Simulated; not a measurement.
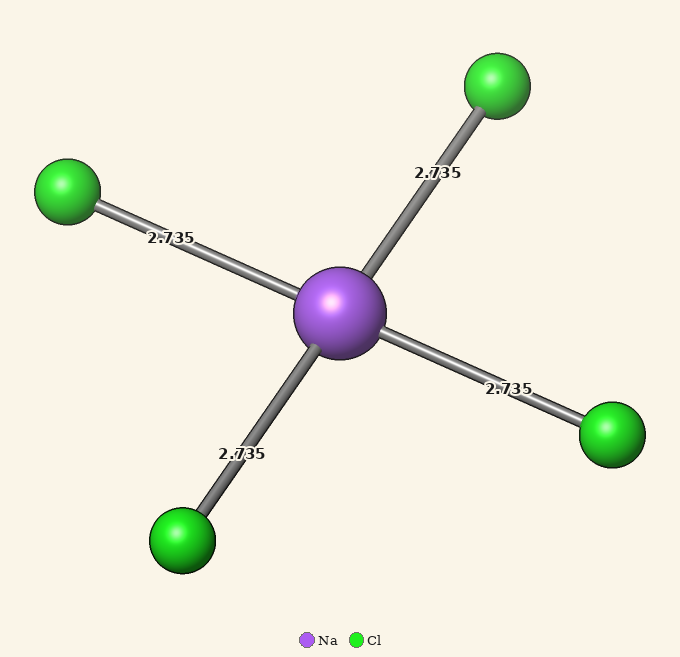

The surroundings of site Na1 (at 0.500, 0.000, 0.500) in NaCl (Cmmm), with bond lengths in Å.

Origin of the cell: the end point of a relaxation with the program, DFT PBE, scalar-relativistic, plane waves, PAW; the starting structure was generated, so it need not be a known form of this composition.

```
Na Cl
1.0
     3.98688    0.00000    0.00000
     0.00000    7.27839    0.00000
     0.00000    0.00000    3.74619
Na Cl
2 2
Direct
  0.50000 0.00000 0.50000
  0.00000 0.50000 0.50000
  0.00000 0.00000 0.00000
  0.50000 0.50000 0.00000
```

Bond valence s = exp((R0 − d)/b), R0 fitted to published crystal structures with b = 0.37 Å; R0 in Å: Na+–Cl 2.166.

Calculate the bond-valence sum of Na1 from the bonds drawn.

Answer. 4 × 0.215 = 0.86 v.u., against a formal valence of 1: underbonded (bonds long for this ion) by 0.14.

And over the whole structure?

Answer.
| site | x, y, z | formal valence | bond-valence sum | difference |
| --- | --- | --- | --- | --- |
| Na1 | 0.500, 0.000, 0.500 | +1 | 0.88 | -0.12 |
| Cl1 | 0.000, 0.000, 0.000 | −1 | 0.88 | -0.12 |

These sums include all anions within 5 Å. The global instability index (root mean square of the differences over all atoms) is 0.12 v.u.: moderate strain, common in real structures. Cells relaxed with PBE tend to have slightly long bonds, which lowers the sums.

The PBE cell relaxation behind this (2 atoms in its input) took 4.8 s on one thread of Arm Neoverse V1, with a peak memory of 0.32 GiB. The command was `dft run input.yaml --threads 1 --pin off --max-ram 2048MiB --backend cpu --events-out ev --progress --plain --runs-dir out`. The host was shared, and the program was a development build.
